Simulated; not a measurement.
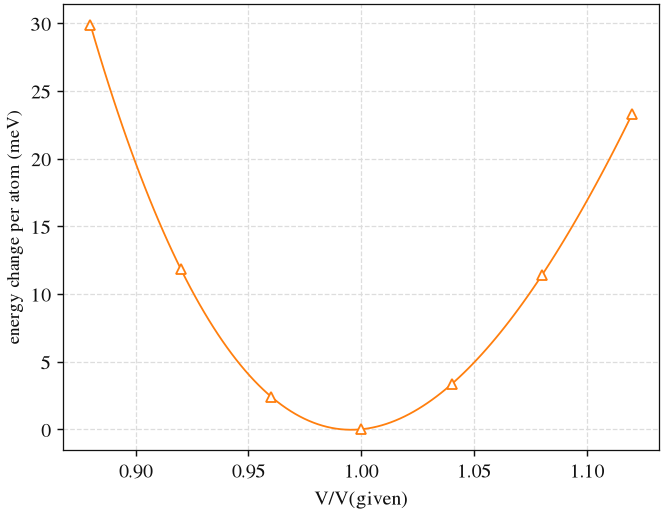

The figure shows the energy change per atom against V/V(given).

How it was computed, with an electronic-structure code: plane-wave DFT, scalar-relativistic PAW made under PBE with cores redone for the functional, no dispersion; the given relaxed cell is scaled uniformly, energy at zero smearing counts from the unscaled cell, pressure at the given Fermi-Dirac smearing is positive in compression. Level: BLYP, no spin polarisation.

### For which of these solids was it computed?
A. Sr, Im-3m (No. 229), 55.6 Å³/atom
B. Te, P6_3/mmc (No. 194), 35.5 Å³/atom
C. Nb, Pm-3m (No. 221), 21.1 Å³/atom

A, Sr: energy change per atom from 0.00 meV to 29.89 meV, V0 55.31 Å³/atom, B0 10.5 GPa. The others give: Nb, energy change per atom from 0 meV to 129 meV, V0 20.96 Å³/atom, B0 120 GPa; Te, energy change per atom from 0.00 meV to 68.50 meV, V0 35.32 Å³/atom, B0 36.3 GPa.

Timing: 21 timed runs behind this (BLYP equation of state) needed 0.62 to 3.6 s of wall time each (median 0.87 s), on 2 threads of Arm Neoverse V1 or Arm Neoverse V2 (where recorded). Some hosts were shared, so the times are rough. The program was a development build.
